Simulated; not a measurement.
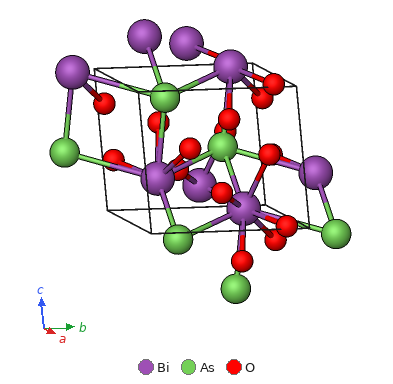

We look at a ball-and-stick model of the crystal slightly off an axis. The wireframe shows the simulation cell. Neighbours across the faces are drawn wherever a bond reaches them.

```yaml
crystal:
  lattice:
    - [5.76936, -0.18092, -1.70748]
    - [0.26978, 5.63851, -0.30520]
    - [-0.36377, 0.25065, 5.05652]
  atoms:
    - { symbol: Bi, position: [0.59099, 0.70441, 0.08250] }
    - { symbol: Bi, position: [0.47796, 0.20915, 0.29623] }
    - { symbol: As, position: [0.33640, 0.67553, 0.47684] }
    - { symbol: As, position: [0.74306, 0.23241, 0.90811] }
    - { symbol: O, position: [0.98799, 0.47165, 0.26697] }
    - { symbol: O, position: [0.92239, 0.31377, 0.57530] }
    - { symbol: O, position: [0.83703, 0.59906, 0.75609] }
    - { symbol: O, position: [0.96128, 0.86875, 0.01312] }
    - { symbol: O, position: [0.95165, 0.80266, 0.51901] }
    - { symbol: O, position: [0.11488, 0.03790, 0.37280] }
    - { symbol: O, position: [0.26943, 0.30225, 0.65263] }
    - { symbol: O, position: [0.20647, 0.98866, 0.78748] }
```

Setup: DFT, PAW plane waves, r2SCAN; a 500 eV plane-wave basis, 3×3×4 k-mesh, Fermi-Dirac smearing of 0.1 eV, no spin polarisation.

State the Bader charges by element.

Bi +1.02 to +1.18 e; As +0.73 e; O -0.62 to -0.34 e.

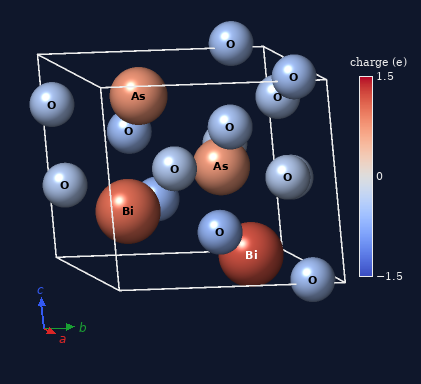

The atoms coloured by those charges.

Origin: a made-up disordered cell; unrelaxed. A calculation with the program used it as input.

At this level of theory the cell isn't at rest (force components up to 3.4 eV/Å), so its distances can differ from those at equilibrium, the more so the softer the solid.

The run behind this (12 atoms in its input) took 67 s of wall time on 2 threads (processor not recorded). The program was a development build.
